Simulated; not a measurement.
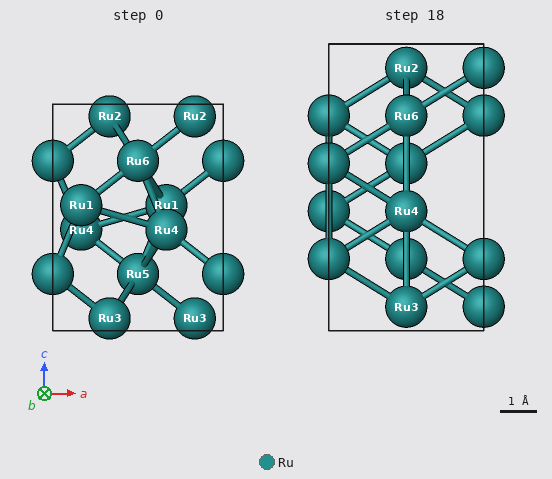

The structure of crystalline Ru (built on the random type) (coarse preliminary run) before (left) and after (right) a relaxation, at one scale.

Style: ball-and-stick. Shown: the conventional cell (2 times the calculation's cell), along the b axis. Lengths and directions refer to the drawn axes.

Case: random cell with space group C222_1 (No. 20).

The calculation used DFT PBE, scalar-relativistic, plane waves, PAW. Settings: plane-wave cutoff 420 eV; k-point mesh 6 × 6 × 4; occupations gaussian; smearing width 0.1 eV; no spin polarisation; cell and atoms relaxed; force threshold 0.04 eV/Å; at most 70 steps.

Describe what moved and what it gained.

Answer. The largest moves relative to the cell, 0.80 Å, are those of Ru1, Ru2, Ru3 and Ru4. Ru1 goes roughly along [−3 1 1]. The volume changes by +7.4 %, with a 4.838 → 4.399 Å (−9.1 %), b 5.402 → 5.040 Å (−6.7 %), c 6.429 → 8.140 Å (+26.6 %). Near-neighbour distances that change, for instance: Ru1–Ru6 3.492 → 2.624 Å, Ru1–Ru5 2.161 → 2.713 Å, Ru1–Ru4 1.929 → 2.472 Å, Ru1–Ru6 (another image) 2.096 → 2.624 Å. New near contacts form: Ru1–Ru6 (3.49 → 2.62 Å), Ru2–Ru6 (3.49 → 2.62 Å), Ru3–Ru5 (3.49 → 2.62 Å), Ru4–Ru5 (3.49 → 2.62 Å). Bond angles that change, for instance: Ru1–Ru4–Ru6 91.9° → 58.9°, Ru1–Ru4–Ru6 82.5° → 56.7°, Ru3–Ru6–Ru4 155.9° → 180.0°. The space group (tolerance 0.01 Å) goes from C222_1 (No. 20) to Cmcm (No. 63). Over 15 accepted moves (18 points after the start) the energy falls by 16.401 eV per cell of the calculation. The largest force component goes from 9.9 to 0.025 eV/Å. Pressure: 123.17 GPa at the start and −0.04 GPa at the end. The line search rejected the trial step at point 10 of the run, counted from 0. The SCF was repeated twice at an unchanged geometry on a basis and grid sized afresh for the cell, which shifted the energy by 0.209 eV per cell of the calculation at most. The run took roughly 5 core-minutes on a shared host.
